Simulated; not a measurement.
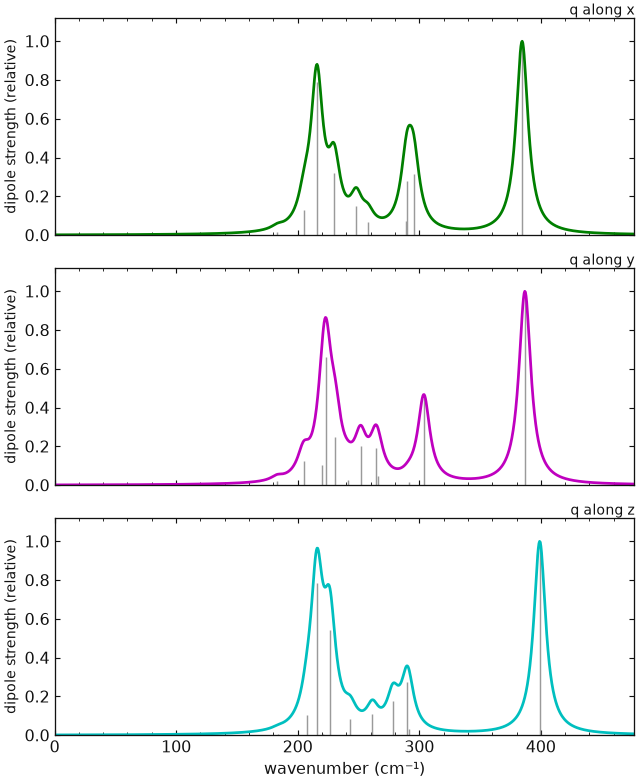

The figure shows the polar optical modes, transverse and longitudinal, for each direction of approach to the zone centre for NaF, space group Amm2 (No. 38) (cell built by us, not taken from a database). Lines are broadened by Lorentzians of 12 cm⁻¹ full width; each panel is scaled to its strongest line.

Structure:
```xyz
6
Lattice="5.6341 0.0000 0.0250 0.0000 3.2787 0.0000 -2.7879 0.0000 4.8979" Properties=species:S:1:pos:R:3 pbc="T T T"
Na    0.6102    1.6394    4.2950
Na    3.1890    0.0000    2.6747
Na    0.7080    0.0000    0.8252
F     4.1188    0.0000    0.6447
F    -1.6132    1.6394    4.0728
F     1.5257    1.6394    2.2566
```

Calculation: optical phonons of an insulator on the approach to the zone centre along x, y and z with the field of polar modes, imaginary frequencies are negative; plane waves with PAW datasets. Level: PBE, no spin polarisation.

wave cutoff 420 eV; k mesh 6×8×6; occupations fixed; pressure 0 GPa.

Q: Where do the polar lines stronger than 2 % of the strongest lie for each direction?

A: Along x the polar lines lie at 205.6, 215.8, 230.0, 248.2, 257.8, 289.0, 290.2, 295.4, 384.6 cm⁻¹; along y the polar lines lie at 183.0, 204.8, 220.3, 222.9, 230.9, 241.2, 251.7, 264.4, 266.1, 303.8, 386.9 cm⁻¹; along z the polar lines lie at 207.8, 215.8, 226.4, 243.4, 261.5, 278.4, 290.2, 291.6, 399.1 cm⁻¹.

Run time: the PBE phonon run behind this needed 15 min of wall time on one thread of Arm Neoverse V1, with a peak memory of 1.5 GiB. The command was `dft run input.yaml --threads 1 --pin off --max-ram 2560MiB --backend cpu --events-out ev --progress --plain --runs-dir out`. The host was shared, and the program was a development build.
